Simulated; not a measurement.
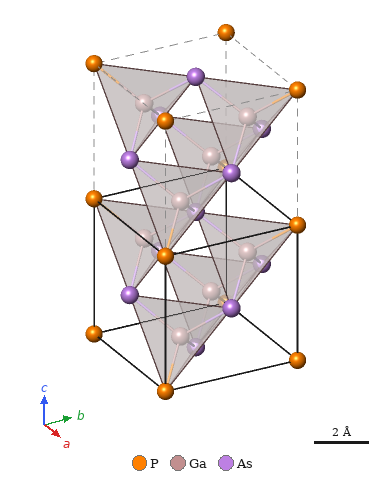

We look at a polyhedral model of the crystal from a general direction. The picture spans 1×1×2 cells, one conventional unit cell being drawn with solid lines.

Ga₄As₃P, space group P-43m (No. 215), a = 5.61 Å, b = 5.61 Å, c = 5.61 Å, α = 90.00°, β = 90.00°, γ = 90.00°.

Method used: unnamed code, difference of finished runs, DFT, r2SCAN, plane waves, PAW. It ran with 500 eV cutoff.

> What does the calculation say: metal or gapped?

A semiconductor at this level, with a gap of 1.28 eV.

Provenance: a structure type filled with these elements by a generator (whether the compound takes this form wasn't checked). Earlier steps of the study, as a rule a relaxation of our own, may have changed the cell and positions, so they can lie some per cent off the listed ones. A calculation with the program used it as input.
